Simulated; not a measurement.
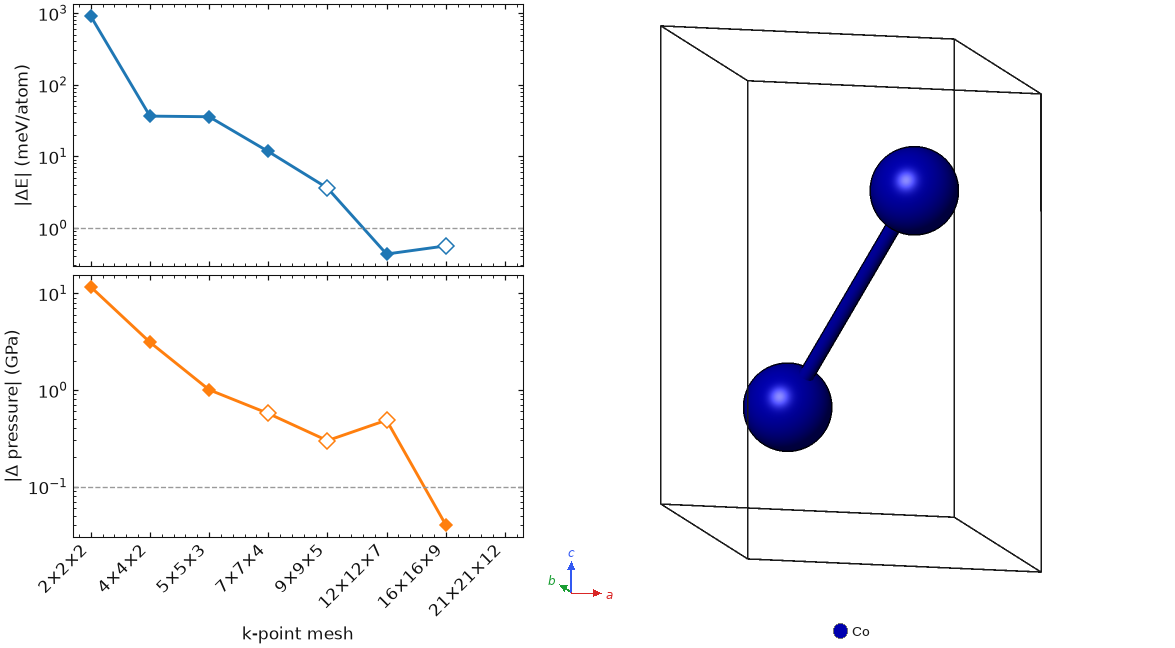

Beside the plot: the structure.

One cell, run at 8 values of the k-point mesh.
The run: Co (P6_3/mmc, 2 atoms in the cell), by the program, DFT, LDA (PW92), plane waves (420 eV) with PAW, scalar-relativistic; Fermi–Dirac smearing of 0.05 eV, collinear spins.
ΔE is the free energy less its value at the densest setting, 21×21×12.
Dashed lines or grey bands mark the tolerance: 1 meV/atom and 0.1 GPa.
On logarithmic panels, open markers lie below the reference value and filled ones above.

Q: From which setting is the free energy converged to 1 meV/atom?

A: The free energy is within 1 meV/atom of the densest setting's value from 12×12×7 on. It is off by 900 meV/atom at 2×2×2, 36 meV/atom at 5×5×3 and 3.6 meV/atom at 9×9×5.

Q: How does the pressure behave (tolerance 0.1 GPa)?

A: The pressure is within 0.1 GPa of the densest setting's value from 16×16×9 on. It is off by 12 GPa at 2×2×2, 0.57 GPa at 7×7×4 and 0.49 GPa at 12×12×7.

Timing: 8 timed runs behind this (inputs of 2 atoms) took 0.46 to 12 s of wall time each (median 1.4 s), on 2 threads of Arm Neoverse V1. The hosts were shared, and the program was a development build.
